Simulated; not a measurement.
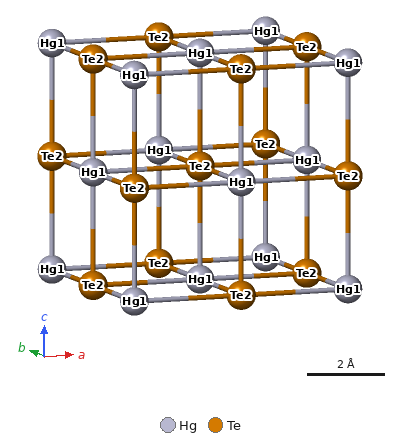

Fig. 1: The input geometry (ball-and-stick view of the cell 4 times as large as that of the calculation, set on its symmetry axes, seen slightly off an axis; atoms are numbered from 1 in the order of the input). Near neighbours in the crystal (not all of them lie inside the picture): Hg has 6 Te at 2.98 Å; Te has 6 Hg at 2.98 Å.

HgTe: geometry relaxation (part 1 of 2)

The run: geometry relaxation of HgTe (Fm-3m, 2 atoms in the cell). Method and program: DFT, PBE, PAW with the program's default frozen-core files, scalar-relativistic, no spin polarisation.

The structure was built on a prototype by a generator; it need not be a known phase. It belongs to a series of runs on one base structure; here: cell relaxed at zero pressure. Figures and captions count atoms from 1; the log counts them from 0 in places.

### What the program printed
```
Engine: dft, aarch64-unknown-linux-gnu
Pseudopotentials: kind: paw
Pseudopotential: Hg, paw, valence charge 20, recommended cutoff 420 eV (normal), Hg.paw
Pseudopotential: Te, paw, valence charge 16, recommended cutoff 420 eV (normal), Te.paw
Functional definition: PBE
  parameter kappa = 0.804
  parameter beta = 0.06672455060314922
  exchange = pbe_x(kappa = kappa, mu = beta*pi^2/3)
  correlation = pbe_c(beta = beta)
Crystal: 2 atoms, lattice volume = 52.839 Å³
Basis set: ecut = 420 eV, 1037 PW (Γ), exchange–correlation on 60×60×60 points (8 copies of the dense FFT grid, shifted against one another)
Bands: 22, of which v1, the nominal top of the filled ones, is band 18 counted from 1 (17 counted from 0)
Symmetry: 48 space group operations
Space group: Fm-3m (ITA 225), of the structure as read, at distance tolerance 3.8e-5 Å
k-points: 72 of 1728
Non-local potential: Hg, projectors of the file, l = 0: 3, l = 1: 2, l = 2: 2, l = 3: 1
Non-local potential: Te, projectors of the file, l = 0: 2, l = 1: 2, l = 2: 2, l = 3: 2
PAW form: soft (Blöchl's): semilocal exchange-correlation on the pseudo side does not see the compensation charge
PAW one-centre angular grid: Hg, 590 points (default); XC on 64 Gauss nodes
PAW one-centre angular grid: Te, 590 points (default); XC on 64 Gauss nodes
Initial density: superposition of atomic densities (neutral atoms: chi_scale 0, normalization atom), corrected by the library's trained network
Initial wavefunctions: pseudopotential atomic-orbital guess
Functional: x = pbe(κ = 0.804, μ = 0.2195149727645171), c = pbe(β = 0.06672455060314922)
SCF iter   1: F=—  HF=-20793.369321 eV  |F-HF|=—  |Δ(HF+E_count)|=         —  Δρ=1.11e-3  dr2=9.15e-4  ethr=1.77e-3  ⟨swp⟩=6.1  Hψ=7443  notcnv=0
preconditioner: auto → LDOS  [metal: Δε(μ)=0.088 eV  Ē_g=10.865 eV  σ=0.050 eV  W_gap=0.40  n_scr=14 (ndim 8)  ℏωp=21.7 eV  f_vac=0.019  D(μ)=1.09/eV (n_scr^D=8)  β→1.0]
SCF iter   2: F=—  HF=-20793.369171 eV  |F-HF|=—  |Δ(HF+E_count)|=   1.50e-4  Δρ=3.89e-4  dr2=7.00e-5  ethr=2.54e-6  ⟨swp⟩=3.6  Hψ=3981  notcnv=0
SCF iter   3: F=—  HF=-20793.369169 eV  |F-HF|=—  |Δ(HF+E_count)|=   1.33e-6  Δρ=2.53e-4  dr2=2.83e-5  ethr=1.95e-7  ⟨swp⟩=2.0  Hψ=2881  notcnv=0
iter 4 did not close the SCF: its close was put off for the readings that it lacked (scf_convergence_deferred on its scf_iter line)
SCF iter   4: F=-20793.369156 eV  HF=-20793.369156 eV  |F-HF|=2.21e-7  |Δ(HF+E_count)|=   1.38e-5  Δρ=2.15e-5  dr2=7.67e-8  ethr=7.87e-8  ⟨swp⟩=2.0  Hψ=2810  notcnv=0
iter 5 did not close the SCF: its close was put off for the readings that it lacked (scf_convergence_deferred on its scf_iter line)
SCF iter   5: F=-20793.369156 eV  HF=-20793.369156 eV  |F-HF|=1.93e-9  |Δ(HF+E_count)|=   2.57e-7  Δρ=5.11e-6  dr2=8.22e-9  ethr=2.13e-10  ⟨swp⟩=2.0  Hψ=2675  notcnv=0
SCF iter   6: F=-20793.369156 eV  HF=-20793.369156 eV  |F-HF|=3.31e-10  |Δ(HF+E_count)|=   2.04e-9  Δρ=1.07e-6  dr2=4.77e-10  ethr=2.28e-11  ⟨swp⟩=5.7  Hψ=9077  notcnv=0
SCF 1 converged in 6 iterations: F = -20793.369156 eV  dr2 = 4.77e-10
  greatest PAW one-centre occupation: 1.000 electrons in one spin orbital (limit 2), on the Hg atom at site 0 (counted from 0), in its partial waves of l = 0
relax step   1: F+E_penalty+E_count = -20793.36915579 eV  Δ(F+E_penalty+E_count) = +0.000e0 eV  max|allowed force component| = 4.312e-29 eV/Å  Δτ_max = 0.0000 Å  P = +5.513 GPa  Ω = 52.839 Å³  (6 SCF iters, dr2 threshold 1.00e-7 eV, accepted)
Crystal: 2 atoms, lattice volume = 60.950 Å³
Basis set: ecut = 420 eV, 1243 PW (Γ), exchange–correlation on 60×60×60 points (8 copies of the dense FFT grid, shifted against one another)
Initial density: handed on by an earlier stage of this run
Initial wavefunctions: those handed on with the density
iter 1 solved again at ethr=5.35e-5 eV; its pass at ethr=3.10e-3 eV (dr2=1.92e-2 eV) is discarded
SCF iter   1: F=—  HF=-20793.432589 eV  |F-HF|=—  |Δ(HF+E_count)|=         —  Δρ=4.44e-3  dr2=1.94e-2  ethr=5.35e-5  ⟨swp⟩=1.0  Hψ=10041  notcnv=0
preconditioner: auto → LDOS  [metal: Δε(μ)=0.068 eV  Ē_g=10.218 eV  σ=0.050 eV  W_gap=0.30  n_scr=14 (ndim 8)  ℏωp=20.2 eV  f_vac=0.045  D(μ)=1.24/eV (n_scr^D=8)  β→1.0]
SCF iter   2: F=—  HF=-20793.428617 eV  |F-HF|=—  |Δ(HF+E_count)|=   3.97e-3  Δρ=2.39e-3  dr2=2.42e-3  ethr=5.35e-5  ⟨swp⟩=2.0  Hψ=2601  notcnv=0
SCF iter   3: F=—  HF=-20793.427929 eV  |F-HF|=—  |Δ(HF+E_count)|=   6.88e-4  Δρ=7.66e-4  dr2=3.05e-4  ethr=6.72e-6  ⟨swp⟩=2.1  Hψ=3371  notcnv=0
SCF iter   4: F=—  HF=-20793.427846 eV  |F-HF|=—  |Δ(HF+E_count)|=   8.26e-5  Δρ=1.56e-4  dr2=1.51e-5  ethr=8.48e-7  ⟨swp⟩=2.5  Hψ=2698  notcnv=0
SCF iter   5: F=—  HF=-20793.427842 eV  |F-HF|=—  |Δ(HF+E_count)|=   4.62e-6  Δρ=2.42e-5  dr2=2.64e-7  ethr=4.19e-8  ⟨swp⟩=2.1  Hψ=2285  notcnv=0
SCF iter   6: F=-20793.427842 eV  HF=-20793.427842 eV  |F-HF|=5.97e-9  |Δ(HF+E_count)|=  2.47e-10  Δρ=3.93e-6  dr2=6.00e-9  ethr=5.56e-10  ⟨swp⟩=8.4  Hψ=10056  notcnv=0
SCF 2 converged in 6 iterations: F = -20793.427842 eV  dr2 = 6.00e-9
relax step   2: F+E_penalty+E_count = -20793.42784179 eV  Δ(F+E_penalty+E_count) = -5.869e-2 eV  max|allowed force component| = 9.466e-30 eV/Å  Δτ_max = 0.0000 Å  P = -2.012 GPa  Ω = 60.950 Å³  energy of the carried Pulay correction = -1.915e-3 eV  (6 SCF iters, dr2 threshold 2.00e-7 eV, accepted)
Crystal: 2 atoms, lattice volume = 58.548 Å³
Basis set: ecut = 420 eV, 1139 PW (Γ), exchange–correlation on 60×60×60 points (8 copies of the dense FFT grid, shifted against one another)
iter 1 solved again at ethr=3.05e-6 eV; its pass at ethr=3.10e-3 eV (dr2=1.10e-3 eV) is discarded
SCF iter   1: F=—  HF=-20793.447514 eV  |F-HF|=—  |Δ(HF+E_count)|=         —  Δρ=1.13e-3  dr2=1.15e-3  ethr=3.05e-6  ⟨swp⟩=1.6  Hψ=9586  notcnv=0
preconditioner: auto → LDOS  [metal: Δε(μ)=0.016 eV  Ē_g=10.315 eV  σ=0.050 eV  W_gap=0.08  n_scr=14 (ndim 8)  ℏωp=20.6 eV  f_vac=0.029  D(μ)=1.10/eV (n_scr^D=8)  β→1.0]
SCF iter   2: F=—  HF=-20793.447278 eV  |F-HF|=—  |Δ(HF+E_count)|=   2.35e-4  Δρ=6.07e-4  dr2=1.50e-4  ethr=3.05e-6  ⟨swp⟩=2.2  Hψ=2671  notcnv=0
SCF iter   3: F=—  HF=-20793.447237 eV  |F-HF|=—  |Δ(HF+E_count)|=   4.18e-5  Δρ=1.81e-4  dr2=1.65e-5  ethr=4.15e-7  ⟨swp⟩=2.0  Hψ=2823  notcnv=0
SCF iter   4: F=—  HF=-20793.447232 eV  |F-HF|=—  |Δ(HF+E_count)|=   4.79e-6  Δρ=3.27e-5  dr2=6.54e-7  ethr=4.58e-8  ⟨swp⟩=2.3  Hψ=2611  notcnv=0
SCF iter   5: F=-20793.447232 eV  HF=-20793.447232 eV  |F-HF|=2.59e-9  |Δ(HF+E_count)|=   1.21e-7  Δρ=4.71e-6  dr2=9.12e-9  ethr=5.56e-10  ⟨swp⟩=9.1  Hψ=10005  notcnv=0
SCF 3 converged in 5 iterations: F = -20793.447232 eV  dr2 = 9.12e-9
relax step   3: F+E_penalty+E_count = -20793.44723180 eV  Δ(F+E_penalty+E_count) = -1.939e-2 eV  max|allowed force component| = 1.104e-29 eV/Å  Δτ_max = 0.0000 Å  P = -0.433 GPa  Ω = 58.548 Å³  energy of the carried Pulay correction = -1.377e-3 eV  (5 SCF iters, dr2 threshold 2.00e-7 eV, accepted)
Crystal: 2 atoms, lattice volume = 58.024 Å³
iter 1 solved again at ethr=1.20e-7 eV; its pass at ethr=3.10e-3 eV (dr2=4.32e-5 eV) is discarded
SCF iter   1: F=—  HF=-20793.448131 eV  |F-HF|=—  |Δ(HF+E_count)|=         —  Δρ=2.68e-4  dr2=6.37e-5  ethr=1.20e-7  ⟨swp⟩=3.0  Hψ=9147  notcnv=0
preconditioner: auto → LDOS  [metal: Δε(μ)=0.072 eV  Ē_g=10.369 eV  σ=0.050 eV  W_gap=0.31  n_scr=14 (ndim 8)  ℏωp=20.7 eV  f_vac=0.029  D(μ)=1.10/eV (n_scr^D=8)  β→1.0]
SCF iter   2: F=—  HF=-20793.448118 eV  |F-HF|=—  |Δ(HF+E_count)|=   1.30e-5  Δρ=1.47e-4  dr2=8.78e-6  ethr=1.20e-7  ⟨swp⟩=2.0  Hψ=2805  notcnv=0
SCF iter   3: F=—  HF=-20793.448115 eV  |F-HF|=—  |Δ(HF+E_count)|=   2.49e-6  Δρ=4.29e-5  dr2=9.25e-7  ethr=2.44e-8  ⟨swp⟩=2.0  Hψ=2844  notcnv=0
SCF iter   4: F=-20793.448115 eV  HF=-20793.448115 eV  |F-HF|=2.48e-8  |Δ(HF+E_count)|=   2.63e-7  Δρ=7.72e-6  dr2=3.55e-8  ethr=5.56e-10  ⟨swp⟩=9.0  Hψ=9955  notcnv=0
SCF 4 converged in 4 iterations: F = -20793.448115 eV  dr2 = 3.55e-8
relax step   4: F+E_penalty+E_count = -20793.44811509 eV  Δ(F+E_penalty+E_count) = -8.833e-4 eV  max|allowed force component| = 1.019e-29 eV/Å  Δτ_max = 0.0000 Å  P = -0.030 GPa  Ω = 58.024 Å³  energy of the carried Pulay correction = -1.256e-3 eV  (4 SCF iters, dr2 threshold 2.00e-7 eV, accepted)
Initial wavefunctions: pseudopotential atomic-orbital guess (no wavefunctions were taken with the density)
iter 1 solved again at ethr=4.14e-8 eV; its pass at ethr=3.10e-3 eV (dr2=1.49e-5 eV) is discarded
SCF iter   1: F=—  HF=-20793.447091 eV  |F-HF|=—  |Δ(HF+E_count)|=         —  Δρ=5.16e-4  dr2=5.58e-6  ethr=4.14e-8  ⟨swp⟩=4.1  Hψ=12002  notcnv=0
preconditioner: auto → LDOS  [metal: Δε(μ)=0.072 eV  Ē_g=10.374 eV  σ=0.050 eV  W_gap=0.31  n_scr=14 (ndim 8)  ℏωp=20.7 eV  f_vac=0.031  D(μ)=1.10/eV (n_scr^D=8)  β→1.0]
SCF iter   2: F=—  HF=-20793.449117 eV  |F-HF|=—  |Δ(HF+E_count)|=   2.03e-3  Δρ=3.91e-5  dr2=4.96e-7  ethr=1.55e-8  ⟨swp⟩=2.0  Hψ=2885  notcnv=0
SCF iter   3: F=—  HF=-20793.449118 eV  |F-HF|=—  |Δ(HF+E_count)|=   8.72e-7  Δρ=1.55e-5  dr2=1.25e-7  ethr=1.38e-9  ⟨swp⟩=2.0  Hψ=2881  notcnv=0
SCF iter   4: F=—  HF=-20793.449118 eV  |F-HF|=—  |Δ(HF+E_count)|=   2.23e-7  Δρ=2.61e-6  dr2=5.56e-9  ethr=3.47e-10  ⟨swp⟩=3.0  Hψ=2910  notcnv=0
SCF iter   5: F=—  HF=-20793.449118 eV  |F-HF|=—  |Δ(HF+E_count)|=   1.37e-8  Δρ=6.91e-7  dr2=2.14e-10  ethr=1.54e-11  ⟨swp⟩=2.0  Hψ=2597  notcnv=0
SCF iter   6: F=-20793.449118 eV  HF=-20793.449118 eV  |F-HF|=7.28e-12  |Δ(HF+E_count)|=  1.31e-10  Δρ=1.32e-7  dr2=9.94e-12  ethr=1.00e-12  ⟨swp⟩=7.4  Hψ=8275  notcnv=0
SCF 5 converged in 6 iterations: F = -20793.449118 eV  dr2 = 9.94e-12
relax step   5: F+E_penalty+E_count = -20793.44911850 eV  Δ(F+E_penalty+E_count) = -1.003e-3 eV  max|allowed force component| = 9.138e-30 eV/Å  Δτ_max = 0.0000 Å  P = -0.045 GPa  Ω = 58.024 Å³  stress off target by 4.49e-2 GPa  SCF on the basis re-selected at this cell (its energy is not comparable with the rows above)  (6 SCF iters)
```

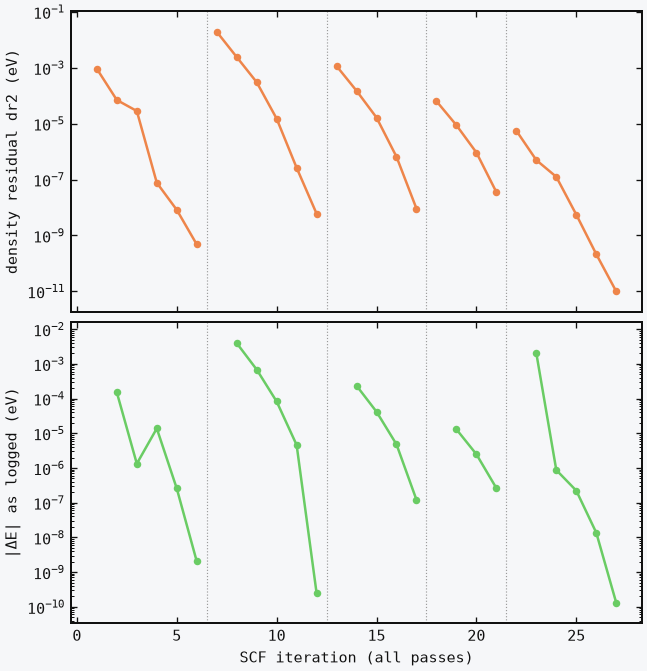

Fig. 2: Convergence of the self-consistent field: density residual dr2 and size of the energy change against the SCF iteration. The dotted lines part the SCF passes of the relaxation: geometry steps, rejected trials and re-solves on a re-selected basis. The 5 passes take 4 to 6 iterations each, 27 in all.

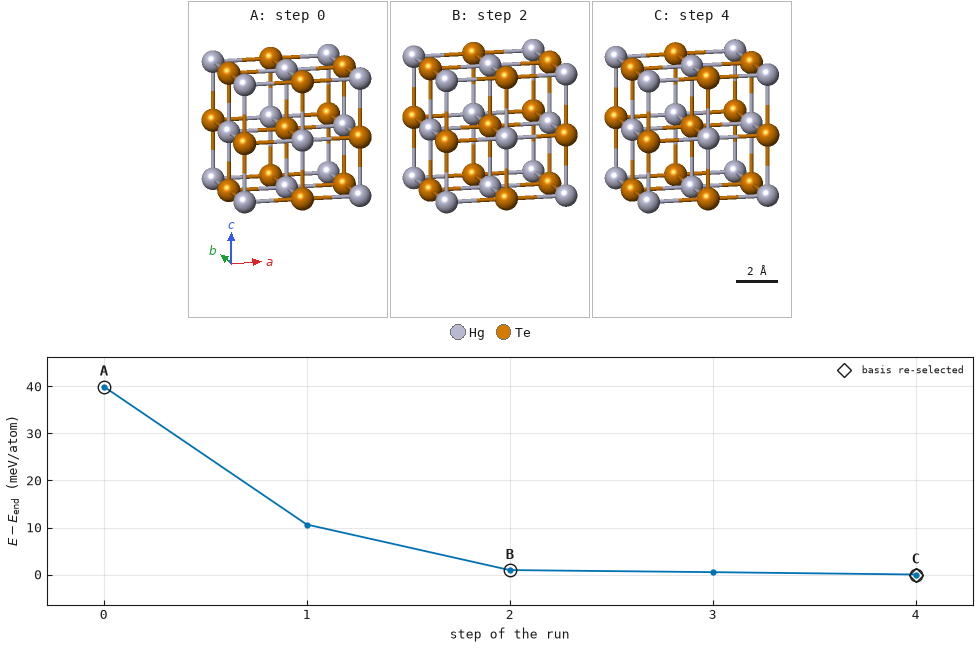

Fig. 3: Frames of the relaxation (ball-and-stick view of the cell 4 times as large as that of the calculation, set on its symmetry axes, seen slightly off an axis) above the curves, on which the letters mark them (the first geometry is step 0 here and step 1 in the log).

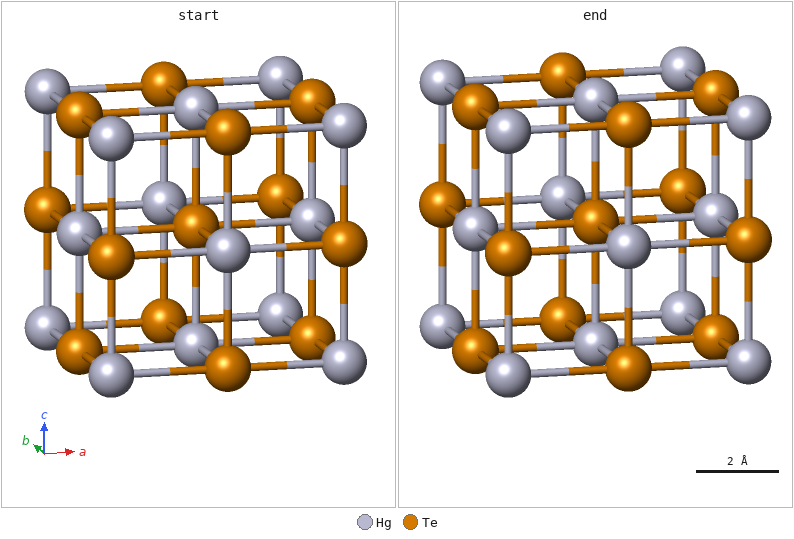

Fig. 4: Before (left) and after (right) the relaxation, at one scale (ball-and-stick view of the cell 4 times as large as that of the calculation, set on its symmetry axes, seen slightly off an axis). The atoms keep their places relative to the cell (all moves are under 0.005 Å). Cell: a = b = c 5.957 → 6.145 Å (+3.2 %). Volume +9.8 %. Among the contacts that change: Hg1–Te2 2.978 → 3.073 Å. The space group stays Fm-3m (No. 225). After 3 geometry steps the energy has fallen by 39.5 meV per atom. All forces vanish by symmetry, so only the cell relaxes. The pressure goes from 5.51 to −0.04 GPa. A last SCF at the same geometry on a re-selected plane-wave basis shifts the energy by −0.5 meV per atom. (Atoms are counted from 1 in the order of the input.)

Time and hardware: a run of the calculation behind this (2 atoms in its input) took 14 s (wall time) on one thread of Intel Xeon Platinum 8488C (Sapphire Rapids), with a peak memory of 0.45 GiB. Launch command: `dft run input.yaml --threads 1 --pin off --max-ram 3584MiB --backend cpu --events-out ev --progress --plain --runs-dir out`. The host was shared, so the time is rough. The program was a development build.
